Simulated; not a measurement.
ZnGeAs₂

Input

```
crystal:
  lattice:
    - [4.0113404442, 0.0, 0.0]
    - [0.0, 7.9732838785, 0.0]
    - [0.0, 0.0, 5.6235901872]
  atoms:
    - { symbol: Zn, position: [0.0, 0.6188460297, -0.0190281924] }
    - { symbol: As, position: [0.5, 0.6220494018, 0.7466881914] }
    - { symbol: Zn, position: [0.5, 0.3811539703, 0.4809718076] }
    - { symbol: As, position: [0.0, 0.3779505982, 0.2466881914] }
    - { symbol: Ge, position: [0.0, 0.1268499382, 0.0186180319] }
    - { symbol: As, position: [0.5, 0.1324068992, 0.7537219691] }
    - { symbol: Ge, position: [0.5, 0.8731500618, 0.5186180319] }
    - { symbol: As, position: [0.0, 0.8675931008, 0.2537219691] }
kpoints:
  mp_grid: { grid: [8, 4, 6] }
  band_path:
    path:
      - [0.0, 0.0, 0.0]
      - [0.5, 0.0, 0.0]
      - [0.5, 0.5, 0.0]
      - [0.0, 0.5, 0.0]
      - [0.0, 0.0, 0.5]
      - [0.5, 0.0, 0.5]
      - [0.5, 0.5, 0.5]
      - [0.0, 0.5, 0.5]
    npoints: 1
hamiltonian:
  xc: r2scan
  dispersion: rvv10
scf:
  occupations: { method: fermi_dirac, width: 0.03 }
  n_extra_bands: 6
output:
  forces: true
  stress: true
  eigenvalues: true
  write_density: true
  write_potential: true
  elf: true
  volumetric_format: npy
```

Run with:

```sh
dft run input.yaml --threads 4 --pin off --max-ram 4608MiB --backend cpu --events-out ev --progress --plain --runs-dir out
```

Below, planes, directions and counts refer to the conventional cell (a = 4.01 Å, b = 7.97 Å, c = 5.62 Å, α = 90.00°, β = 90.00°, γ = 90.00°).

Space group Pmn2₁; started from the II-IV-V2 ordering on zincblende lattice prototype, which need not be the ambient phase.

These are results of DFT, r2SCAN+rVV10, plane waves, PAW, not measurements.

Q: What will maps of the valence pseudo-density and electron localisation function show?

A: Ge–As (2.38 Å): ρ at the midpoint is about 0.59 e/Å³; the ELF peaks at about 0.75 between the atoms; localised, covalent bonding.
Ge–As (2.45 Å): ρ is about 0.54 e/Å³ halfway; the ELF peaks at about 0.80 between the atoms; localised, covalent bonding.
Zn–As (2.51 Å): the density is about 0.41 e/Å³ at the midpoint; the ELF peaks at about 0.80 between the atoms, as expected for localised, covalent bonding.

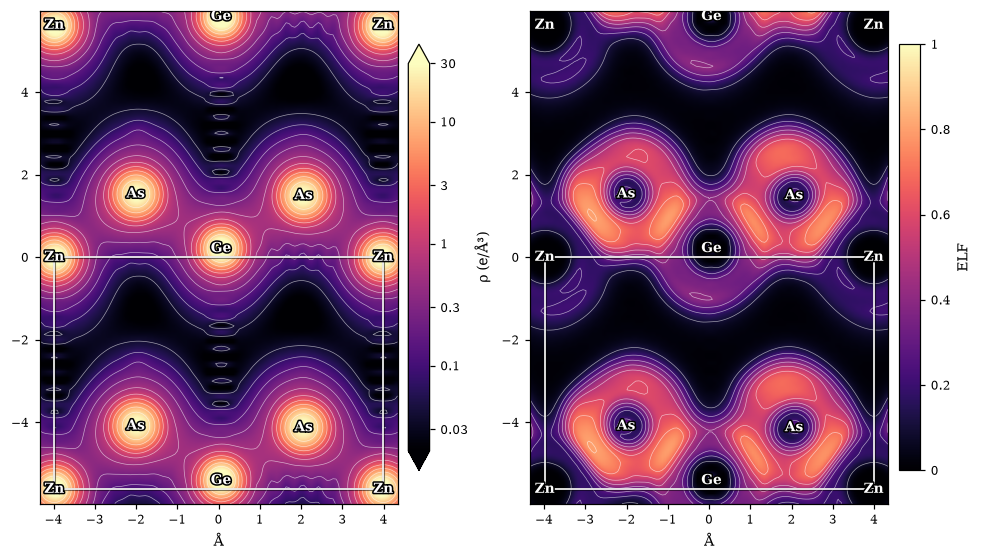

Computed valence pseudo-density and electron localisation function on the (100) plane of the conventional cell, in this order. 

In a PAW calculation such maps are meaningful between the atoms, not at the nuclei.

Timing: the r2SCAN+rVV10 single point behind this (8 atoms in its input) took 74 s of wall time on 4 threads of Arm Neoverse V1, with a peak memory of 1.4 GiB. The host was shared with other jobs. The program was a development build.
